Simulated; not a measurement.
## Run report: Ge, geometry relaxation (part 1 of 3)

Ge (16 atoms in the cell), computed with DFT PBE, scalar-relativistic, plane waves, PAW, no spin polarisation.

It belongs to a series of runs on one base structure; here: (4,4) tube.

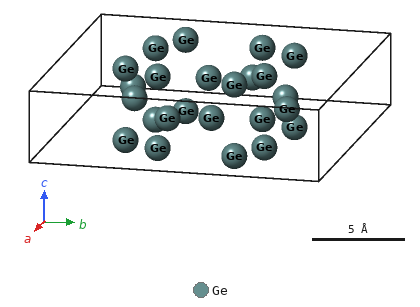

The structure as given in the input (spheres-only view of the cell of the calculation, with the vacuum cut short, seen slightly off an axis). An atom can appear more than once, as a periodic image.

## Summary

```tsv
quantity	value
outcome	converged
electrons treated	224
free energy	−68711.6250 eV
Fermi energy	−0.908 eV
gap on the k-point mesh	0.49 eV
final volume	1297.92 Å³
largest force (length of the vector) at the end	0.012 eV/Å
hardware	4 threads of Intel Xeon @ 2.90GHz (Ice Lake), 32 GiB of memory available, shared host
wall time	2.5 min (CPU time 9.7 min)
peak memory	4.4 GiB
```

The program warns: the exchange-correlation potential is rough where the density is thin.

## Input file
```yaml
crystal:
  lattice:
    - [17.8, 0.0, 0.0]
    - [0.0, 18.1, 0.0]
    - [0.0, 0.0, 4.0438254712]
  atoms:
    - { symbol: Ge, position: [0.7235720626, 0.5589130373, 0.5] }
    - { symbol: Ge, position: [0.6157294155, 0.6971268647, 0.0] }
    - { symbol: Ge, position: [0.4400940464, 0.7198664483, 0.5] }
    - { symbol: Ge, position: [0.2995507724, 0.6138112484, 0.0] }
    - { symbol: Ge, position: [0.2764279374, 0.4410869627, 0.5] }
    - { symbol: Ge, position: [0.3842705845, 0.3028731353, 0.0] }
    - { symbol: Ge, position: [0.5599059536, 0.2801335517, 0.5] }
    - { symbol: Ge, position: [0.7004492276, 0.3861887516, 0.0] }
    - { symbol: Ge, position: [0.7334349159, 0.6325398931, 0.0] }
    - { symbol: Ge, position: [0.5697640066, 0.7560474115, 0.5] }
    - { symbol: Ge, position: [0.3652262885, 0.7295658289, 0.0] }
    - { symbol: Ge, position: [0.2396371827, 0.5686076971, 0.5] }
    - { symbol: Ge, position: [0.2665650841, 0.3674601069, 0.0] }
    - { symbol: Ge, position: [0.4302359934, 0.2439525885, 0.5] }
    - { symbol: Ge, position: [0.6347737115, 0.2704341711, 0.0] }
    - { symbol: Ge, position: [0.7603628173, 0.4313923029, 0.5] }
basis:
  ecutwfc: 420
kpoints:
  mp_grid: { grid: [1, 1, 19] }
hamiltonian:
  xc: pbe
scf:
  occupations: { method: gaussian, width: 0.05 }
output:
  forces: true
  stress: true
  eigenvalues: true
  populations: true
  write_density: true
  write_potential: true
  elf: true
  volumetric_format: npy
relax:
  adjacent_minimum: "off"
  f_tol: 0.02
  max_steps: 45
  cell: { fix: [a, b, alpha, beta, gamma], stress_tol: 0.03 }
```

Run as:
```bash
dft run input.yaml --threads 4 --pin off --max-ram 11264MiB --backend cpu --events-out ev --progress --plain --runs-dir out
```

## The program's output
```
Engine: dft, x86_64-unknown-linux-gnu
Pseudopotentials: kind: paw
Pseudopotential: Ge, paw, valence charge 14, recommended cutoff 420 eV (normal), Ge.paw
Functional definition: PBE
  parameter kappa = 0.804
  parameter beta = 0.06672455060314922
  exchange = pbe_x(kappa = kappa, mu = beta*pi^2/3)
  correlation = pbe_c(beta = beta)
Crystal: 16 atoms, lattice volume = 1302.840 Å³
Basis set: ecut = 420 eV, 25435 PW (Γ), exchange–correlation on 240×250×60 points (8 copies of the dense FFT grid, shifted against one another)
Bands: 135, of which v1, the nominal top of the filled ones, is band 112 counted from 1 (111 counted from 0)
Symmetry: 4 space group operations
Space group: P2/m (ITA 10), of the structure as read, at distance tolerance 1.1e-4 Å
k-points: 10 of 19
Non-local potential: Ge, projectors of the file, l = 0: 2, l = 1: 2, l = 2: 3, l = 3: 1
PAW form: soft (Blöchl's): semilocal exchange-correlation on the pseudo side does not see the compensation charge
PAW one-centre angular grid: Ge, 590 points (default); XC on 64 Gauss nodes
Initial density: superposition of atomic densities (neutral atoms: chi_scale 0, normalization atom), corrected by the library's trained network
Initial wavefunctions: pseudopotential atomic-orbital guess
Functional: x = pbe(κ = 0.804, μ = 0.2195149727645171), c = pbe(β = 0.06672455060314922)
SCF iter   1: F=—  HF=-68711.500827 eV  |F-HF|=—  |Δ(HF+E_count)|=         —  Δρ=1.54e-3  dr2=4.56e-2  ethr=1.77e-3  ⟨swp⟩=6.2  Hψ=4904  notcnv=0  defer=43
preconditioner: auto → Resta (q_TF=auto, 2.034 Å⁻¹)  ε∞=1.5  [insulator: Δε(μ)=0.360 eV  Ē_g=21.639 eV  σ=0.050 eV  W_gap=1.00  n_scr=194 (ndim 8)  ℏωp=15.4 eV  f_vac=0.636  D(μ)=0.00/eV (n_scr^D=0)  ε∞_Penn≈1.5  vacuum switching on, ρ_ref=3.4e-2 e/Å³]
SCF iter   2: F=—  HF=-68711.496799 eV  |F-HF|=—  |Δ(HF+E_count)|=   4.03e-3  Δρ=8.16e-4  dr2=1.43e-2  ethr=2.04e-5  ⟨swp⟩=3.0  Hψ=2788  notcnv=0  defer=156
SCF iter   3: F=—  HF=-68711.499649 eV  |F-HF|=—  |Δ(HF+E_count)|=   2.85e-3  Δρ=4.39e-4  dr2=1.10e-2  ethr=6.37e-6  ⟨swp⟩=2.6  Hψ=2087  notcnv=0  defer=156
SCF iter   4: F=—  HF=-68711.498759 eV  |F-HF|=—  |Δ(HF+E_count)|=   8.90e-4  Δρ=1.25e-4  dr2=2.88e-4  ethr=4.92e-6  ⟨swp⟩=2.0  Hψ=1415  notcnv=0  defer=156
SCF iter   5: F=—  HF=-68711.498839 eV  |F-HF|=—  |Δ(HF+E_count)|=   8.00e-5  Δρ=4.65e-5  dr2=3.90e-5  ethr=1.29e-7  ⟨swp⟩=2.0  Hψ=1914  notcnv=0  defer=156
SCF iter   6: F=—  HF=-68711.498981 eV  |F-HF|=—  |Δ(HF+E_count)|=   1.42e-4  Δρ=2.74e-5  dr2=1.14e-4  ethr=1.74e-8  ⟨swp⟩=2.0  Hψ=1514  notcnv=0  defer=156
SCF iter   7: F=—  HF=-68711.498968 eV  |F-HF|=—  |Δ(HF+E_count)|=   1.30e-5  Δρ=8.57e-6  dr2=2.41e-6  ethr=1.74e-8  ⟨swp⟩=2.0  Hψ=1389  notcnv=0  defer=156
SCF iter   8: F=—  HF=-68711.498970 eV  |F-HF|=—  |Δ(HF+E_count)|=   1.38e-6  Δρ=5.92e-6  dr2=6.32e-6  ethr=1.08e-9  ⟨swp⟩=2.0  Hψ=1501  notcnv=0  defer=156
SCF iter   9: F=-68711.498969 eV  HF=-68711.498969 eV  |F-HF|=4.66e-8  |Δ(HF+E_count)|=   7.10e-7  Δρ=1.53e-6  dr2=9.18e-8  ethr=4.46e-11  ⟨swp⟩=16.4  Hψ=10349  notcnv=0
SCF 1 converged in 9 iterations: F = -68711.498969 eV  dr2 = 9.18e-8
  greatest PAW one-centre occupation: 0.998 electrons in one spin orbital (limit 2), on the Ge atom at site 5 (counted from 0), in its partial waves of l = 2
relax step   1: F+E_penalty+E_count = -68711.49896897 eV  Δ(F+E_penalty+E_count) = +0.000e0 eV  max|allowed force component| = 3.688e-1 eV/Å  Δτ_max = 0.0000 Å  P = +0.400 GPa  Ω = 1302.840 Å³  fix = [a, b, alpha, beta, gamma]  reactions: a +0.490, b +0.489 GPa; gamma +0.000 GPa/rad  (9 SCF iters, dr2 threshold 1.00e-7 eV, accepted)
Crystal: 16 atoms, lattice volume = 1288.744 Å³
Basis set: ecut = 420 eV, 25199 PW (Γ), exchange–correlation on 240×250×60 points (8 copies of the dense FFT grid, shifted against one another)
Initial density: handed on by an earlier stage of this run
Initial wavefunctions: those handed on with the density
iter 1 solved again at ethr=5.15e-5 eV; its pass at ethr=3.10e-3 eV (dr2=1.15e-1 eV) is discarded
SCF iter   1: F=—  HF=-68711.630959 eV  |F-HF|=—  |Δ(HF+E_count)|=         —  Δρ=2.47e-3  dr2=1.09e-1  ethr=5.15e-5  ⟨swp⟩=3.7  Hψ=5907  notcnv=0
preconditioner: auto → Resta (q_TF=auto, 2.038 Å⁻¹)  ε∞=1.5  [insulator: Δε(μ)=0.473 eV  Ē_g=21.573 eV  σ=0.050 eV  W_gap=1.00  n_scr=194 (ndim 8)  ℏωp=15.5 eV  f_vac=0.626  D(μ)=0.00/eV (n_scr^D=0)  ε∞_Penn≈1.5  vacuum switching on, ρ_ref=3.4e-2 e/Å³]
SCF iter   2: F=—  HF=-68711.626404 eV  |F-HF|=—  |Δ(HF+E_count)|=   4.56e-3  Δρ=1.32e-3  dr2=8.14e-2  ethr=4.85e-5  ⟨swp⟩=3.8  Hψ=2510  notcnv=0  defer=15
SCF iter   3: F=—  HF=-68711.614875 eV  |F-HF|=—  |Δ(HF+E_count)|=   1.15e-2  Δρ=9.21e-4  dr2=8.42e-3  ethr=3.63e-5  ⟨swp⟩=2.3  Hψ=1738  notcnv=0  defer=28
SCF iter   4: F=—  HF=-68711.614610 eV  |F-HF|=—  |Δ(HF+E_count)|=   2.66e-4  Δρ=2.41e-4  dr2=3.92e-4  ethr=3.76e-6  ⟨swp⟩=2.0  Hψ=1650  notcnv=0  defer=28
SCF iter   5: F=—  HF=-68711.614652 eV  |F-HF|=—  |Δ(HF+E_count)|=   4.29e-5  Δρ=4.90e-5  dr2=3.06e-5  ethr=1.75e-7  ⟨swp⟩=2.5  Hψ=2401  notcnv=0  defer=28
SCF iter   6: F=—  HF=-68711.614661 eV  |F-HF|=—  |Δ(HF+E_count)|=   8.93e-6  Δρ=1.96e-5  dr2=5.36e-5  ethr=1.37e-8  ⟨swp⟩=2.0  Hψ=2405  notcnv=0  defer=28
SCF iter   7: F=—  HF=-68711.614656 eV  |F-HF|=—  |Δ(HF+E_count)|=   5.45e-6  Δρ=9.17e-6  dr2=3.81e-6  ethr=1.37e-8  ⟨swp⟩=2.0  Hψ=1449  notcnv=0  defer=28
SCF iter   8: F=-68711.614656 eV  HF=-68711.614656 eV  |F-HF|=3.34e-7  |Δ(HF+E_count)|=   3.06e-8  Δρ=3.12e-6  dr2=4.51e-7  ethr=7.14e-10  ⟨swp⟩=14.1  Hψ=9528  notcnv=0
SCF 2 converged in 8 iterations: F = -68711.614656 eV  dr2 = 4.51e-7
relax step   2: F+E_penalty+E_count = -68711.61465550 eV  Δ(F+E_penalty+E_count) = -1.157e-1 eV  max|allowed force component| = 7.410e-2 eV/Å  Δτ_max = 0.0916 Å  P = +0.152 GPa  Ω = 1288.744 Å³  energy of the carried Pulay correction = +6.641e-4 eV  fix = [a, b, alpha, beta, gamma]  reactions: a +0.101, b +0.101 GPa; gamma +0.000 GPa/rad  (8 SCF iters, dr2 threshold 1.60e-6 eV, accepted)
Crystal: 16 atoms, lattice volume = 1297.918 Å³
Basis set: ecut = 420 eV, 25375 PW (Γ), exchange–correlation on 240×250×60 points (8 copies of the dense FFT grid, shifted against one another)
iter 1 solved again at ethr=1.37e-6 eV; its pass at ethr=3.10e-3 eV (dr2=3.08e-3 eV) is discarded
SCF iter   1: F=—  HF=-68711.625904 eV  |F-HF|=—  |Δ(HF+E_count)|=         —  Δρ=5.03e-4  dr2=3.36e-3  ethr=1.37e-6  ⟨swp⟩=2.5  Hψ=5558  notcnv=0
preconditioner: auto → Resta (q_TF=auto, 2.036 Å⁻¹)  ε∞=1.5  [insulator: Δε(μ)=0.486 eV  Ē_g=21.537 eV  σ=0.050 eV  W_gap=1.00  n_scr=194 (ndim 8)  ℏωp=15.4 eV  f_vac=0.627  D(μ)=0.00/eV (n_scr^D=0)  ε∞_Penn≈1.5  vacuum switching on, ρ_ref=3.4e-2 e/Å³]
SCF iter   2: F=—  HF=-68711.625277 eV  |F-HF|=—  |Δ(HF+E_count)|=   6.27e-4  Δρ=2.45e-4  dr2=8.25e-4  ethr=1.37e-6  ⟨swp⟩=2.2  Hψ=1681  notcnv=0
SCF iter   3: F=—  HF=-68711.625309 eV  |F-HF|=—  |Δ(HF+E_count)|=   3.17e-5  Δρ=1.31e-4  dr2=7.95e-4  ethr=3.68e-7  ⟨swp⟩=2.0  Hψ=1590  notcnv=0
SCF iter   4: F=—  HF=-68711.625198 eV  |F-HF|=—  |Δ(HF+E_count)|=   1.11e-4  Δρ=3.93e-5  dr2=2.10e-5  ethr=3.55e-7  ⟨swp⟩=2.0  Hψ=1519  notcnv=0
SCF iter   5: F=—  HF=-68711.625175 eV  |F-HF|=—  |Δ(HF+E_count)|=   2.31e-5  Δρ=1.68e-5  dr2=3.79e-5  ethr=9.36e-9  ⟨swp⟩=2.0  Hψ=2191  notcnv=0
SCF iter   6: F=—  HF=-68711.625171 eV  |F-HF|=—  |Δ(HF+E_count)|=   3.95e-6  Δρ=7.10e-6  dr2=4.16e-6  ethr=9.36e-9  ⟨swp⟩=2.0  Hψ=1487  notcnv=0
SCF iter   7: F=—  HF=-68711.625170 eV  |F-HF|=—  |Δ(HF+E_count)|=   4.65e-7  Δρ=2.91e-6  dr2=4.74e-7  ethr=1.86e-9  ⟨swp⟩=2.0  Hψ=1423  notcnv=0
iter 8 did not close the SCF: its close was put off until two iterations running show no level that it waits for move by more than its bar (scf_convergence_deferred on its scf_iter line)
SCF iter   8: F=-68711.625170 eV  HF=-68711.625170 eV  |F-HF|=2.23e-8  |Δ(HF+E_count)|=   3.56e-8  Δρ=1.84e-6  dr2=7.16e-8  ethr=1.53e-10  ⟨swp⟩=13.1  Hψ=8984  notcnv=0
iter 9 did not close the SCF: its close was put off until two iterations running show no level that it waits for move by more than its bar (scf_convergence_deferred on its scf_iter line)
SCF iter   9: F=-68711.625170 eV  HF=-68711.625170 eV  |F-HF|=3.64e-10  |Δ(HF+E_count)|=   1.65e-8  Δρ=6.58e-7  dr2=6.96e-9  ethr=3.20e-11  ⟨swp⟩=6.0  Hψ=7337  notcnv=0
SCF iter  10: F=-68711.625170 eV  HF=-68711.625170 eV  |F-HF|=3.93e-10  |Δ(HF+E_count)|=   3.81e-9  Δρ=1.90e-7  dr2=9.80e-10  ethr=3.11e-12  ⟨swp⟩=5.0  Hψ=6688  notcnv=0
SCF 3 converged in 10 iterations: F = -68711.625170 eV  dr2 = 9.80e-10
relax step   3: F+E_penalty+E_count = -68711.62517020 eV  Δ(F+E_penalty+E_count) = -1.051e-2 eV  max|allowed force component| = 1.152e-2 eV/Å  Δτ_max = 0.0155 Å  P = -0.001 GPa  Ω = 1297.918 Å³  energy of the carried Pulay correction = +2.311e-4 eV  fix = [a, b, alpha, beta, gamma]  reactions: a -0.003, b -0.003 GPa; gamma -0.000 GPa/rad  (10 SCF iters, dr2 threshold 3.43e-7 eV, accepted)
Basis set: ecut = 420 eV, 25375 PW (Γ), exchange–correlation on 240×250×54 points (8 copies of the dense FFT grid, shifted against one another)
Initial wavefunctions: pseudopotential atomic-orbital guess (no wavefunctions were taken with the density)
iter 1 solved again at ethr=9.23e-8 eV; its pass at ethr=3.10e-3 eV (dr2=2.07e-4 eV) is discarded
SCF iter   1: F=—  HF=-68711.624951 eV  |F-HF|=—  |Δ(HF+E_count)|=         —  Δρ=1.46e-6  dr2=6.90e-9  ethr=9.23e-8  ⟨swp⟩=5.0  Hψ=9431  notcnv=0
eigensolver tolerance schedule: the retry pair's looser diagonalisation over-reported the residual by 29967.38 of it (diagonalisation noise at 8.26 of the residual, at the tolerance the schedule requests for it); recorded, not acted on — ethr = c·dr2/N_el stays at c = 1.0e-1
preconditioner: auto → Resta (q_TF=auto, 2.036 Å⁻¹)  ε∞=1.5  [insulator: Δε(μ)=0.487 eV  Ē_g=21.543 eV  σ=0.050 eV  W_gap=1.00  n_scr=194 (ndim 8)  ℏωp=15.4 eV  f_vac=0.627  D(μ)=0.00/eV (n_scr^D=0)  ε∞_Penn≈1.5  vacuum switching on, ρ_ref=3.4e-2 e/Å³]
SCF iter   2: F=—  HF=-68711.624970 eV  |F-HF|=—  |Δ(HF+E_count)|=   1.95e-5  Δρ=1.01e-6  dr2=7.67e-9  ethr=3.08e-12  ⟨swp⟩=3.1  Hψ=3554  notcnv=0
SCF iter   3: F=—  HF=-68711.624970 eV  |F-HF|=—  |Δ(HF+E_count)|=   6.37e-9  Δρ=4.81e-7  dr2=7.32e-9  ethr=3.08e-12  ⟨swp⟩=2.0  Hψ=1670  notcnv=0
SCF iter   4: F=—  HF=-68711.624970 eV  |F-HF|=—  |Δ(HF+E_count)|=   1.63e-9  Δρ=2.58e-7  dr2=8.40e-9  ethr=3.08e-12  ⟨swp⟩=2.0  Hψ=1530  notcnv=0
SCF iter   5: F=—  HF=-68711.624970 eV  |F-HF|=—  |Δ(HF+E_count)|=  6.69e-10  Δρ=1.18e-7  dr2=8.75e-10  ethr=3.08e-12  ⟨swp⟩=2.0  Hψ=1422  notcnv=0
SCF iter   6: F=-68711.624970 eV  HF=-68711.624970 eV  |F-HF|=1.46e-11  |Δ(HF+E_count)|=  8.73e-11  Δρ=4.30e-8  dr2=4.67e-11  ethr=1.00e-12  ⟨swp⟩=6.5  Hψ=6147  notcnv=0
SCF 4 converged in 6 iterations: F = -68711.624970 eV  dr2 = 4.67e-11
relax step   4: F+E_penalty+E_count = -68711.62497017 eV  Δ(F+E_penalty+E_count) = +2.000e-4 eV  max|allowed force component| = 1.152e-2 eV/Å  Δτ_max = 0.0000 Å  P = -0.001 GPa  Ω = 1297.918 Å³  fix = [a, b, alpha, beta, gamma]  reactions: a -0.003, b -0.003 GPa; gamma -0.000 GPa/rad  stress off target by 3.26e-3 GPa on what of the cell is left free  SCF on the basis re-selected at this cell (its energy is not comparable with the rows above)  (6 SCF iters)
```

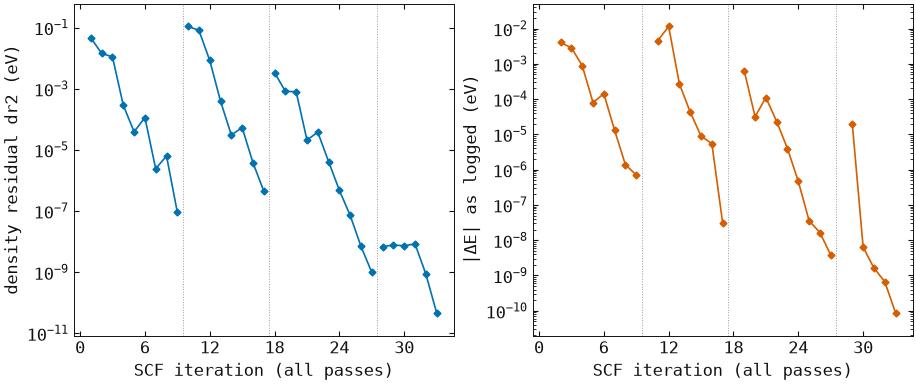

Convergence of the self-consistent field: density residual dr2 and size of the energy change against the SCF iteration. The dotted lines part the SCF passes of the relaxation: geometry steps, rejected trials and re-solves on a re-selected basis. The passes take 9, 8, 10 and 6 iterations.

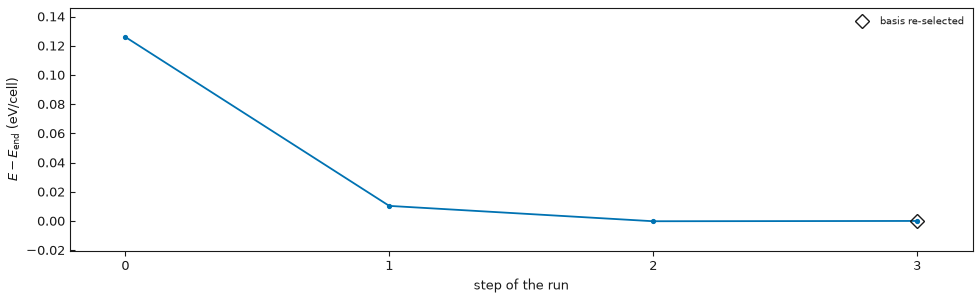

Progress of the relaxation, step by step (the first geometry is step 0 here and step 1 in the log).

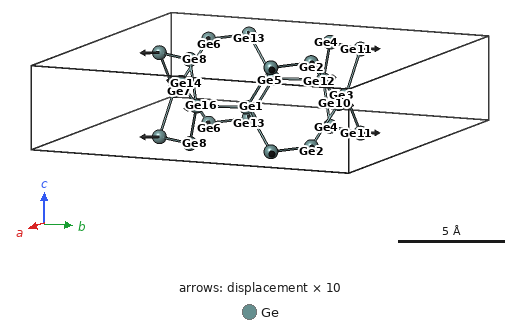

The starting structure with the displacements (without the part carried along by the change of the cell) as black arrows, magnified 10 times (ball-and-stick view of the cell of the calculation, with the vacuum cut short, seen slightly off an axis). The energy falls by 0.126 eV per cell of the calculation in 2 geometry steps. The largest force component goes from 0.37 to 0.012 eV/Å. The largest moves relative to the cell, 0.096 Å, are those of 8 atoms (Ge9, Ge10, Ge11, Ge12 and others). Along the periodic axis the drawn cell goes c 4.044 → 4.029 Å (−0.4 %). Among the contacts that change: Ge1–Ge16 2.399 → 2.441 Å, Ge1–Ge9 2.428 → 2.454 Å. Among the angles that change: Ge11–Ge3–Ge11 112.8° → 110.4°. A last SCF at the same geometry on a re-selected plane-wave basis shifts the energy by +0.2 meV per cell of the calculation. (Atoms are counted from 1 in the order of the input.)

```
basis re-selected at this cell: Δ(F+E_penalty+E_count) = +2.000e-4 eV, ΔP = -0.000 GPa vs the last step (what re-selecting the basis moved, of the pressure what is left beyond the Pulay correction that the steps carried, after the strain that the cell walked since its last selection, with what the two solves' SCF thresholds leave and, on support functions, any second-order correction that the steps lacked; it is no measure of the basis error at this ecutwfc). The dense FFT grid was sized anew with the basis: this SCF ran on 120×125×27 points, the steps before it on 120×125×30, so part of this shift can come from that change (see relax.cell in the input reference). This SCF's stress stands 3.26e-3 GPa from its target on what of the cell is left free (relax.cell.stress_tol is 3.00e-2 GPa) and its largest allowed force component is 1.15e-2 eV/Å (relax.f_tol is 2.00e-2 eV/Å): within both
WARN: The output density's exchange-correlation potential varies sharply where the density is thin. Do not read a vacuum level from v_tot or v_xc, or from such a field of the output density. On a cell that repeats whose density bears no net charge and no dipole along the vacuum's axis use v_es (v_loc + v_h of the components); under efield.dipole_correction with no amplitude use v_es + v_field, which holds any external_charges[].barrier, or the levels of the report's work_function block, which leave it out; under a non-zero efield.amplitude the vacuum is tilted and has no level; on a cell that repeats and bears such a dipole with no correction it is tilted too, and efield.dipole_correction with no amplitude gives each side of its ramp a level where efield: is served; in a cell that repeats whose density bears a net charge (total_charge, or a fill off its count) it is curved and has none; of a slab under crystal.periodic whose density bears no net charge use v_es, which has a level on each side, short of where the two are joined; of another it falls or rises all the way out and has none; of a slab beside external_charges read slab_vacuum_level instead, which it has where they leave it neutral. The grid or the basis barely resolves most such structure, and the values can differ between equally converged runs; as a rule a tighter scf.convergence.dr2_threshold does not remove it. Where the density itself ripples (under the LDA too) a higher basis.ecutwfc lessens it. The files hold the spikes' plane waves up to the density's cutoff. Files: v_tot_of_output_density and the like, and their columns of v_z.tsv (output.write_potential); v_xc_of_output_density and the like, and their columns of v_comp_z.tsv (output.write_potential_components). Measured: with its Gaussian average of σ = 0.25 Å subtracted twice, the exchange-correlation potential is over 0.1 eV at 12379 of the grid points where the equally averaged density (valence and model cores) is under 1e-3 e/Å³, and 1.14 eV at the most among them, at an averaged density of 4.4e-5 e/Å³. The input density's (outcome.potential() and, of a run that writes arrays, v_tot and v_xc) is over 0.1 eV, so measured, at 12375 points of its own thin density, 1.14 eV at the most. See output.write_potential in the manual, Limitations
SCF converged after 6 iterations
Free energy (F): -68711.624970 eV
Harris-Foulkes:  -68711.624970 eV  (|F-HF|=1.46e-11)
Internal energy: -68711.624970 eV  (E = F + TS)
E sigma→0 (E₀):  -68711.624970 eV
Fermi energy:    -0.907841 eV
--- Per-component energies (eV) ---
  E_band       = -4410.800153
  E_kinetic    = 1758.504705
  E_local      = -109993.444774  (includes V_loc(G=0)·N_el)
  E_nonlocal   = 6669.304335
  E_hartree    = 51561.484625
  E_xc         = -1195.684200
  E_vxc        = -1013.556754  (∫ρ·V_xc dr)
  E_paw        = -32289.055853  (= ΣΔE_a)
  E_vpaw       = -4954.582231  (= ΣTr[D̂ρ^β])
  E_aug_tail   = 0.005040  (compensation charges beyond the density's cutoff)
  E_ewald      = 14777.261151
  E_smearing   = -0.000000  (= −TS)
  E_closure    = -0.000000  (closes the sum)
  Σ components = -68711.624970   (vs F -68711.624970, Δ=0.00e0)
```
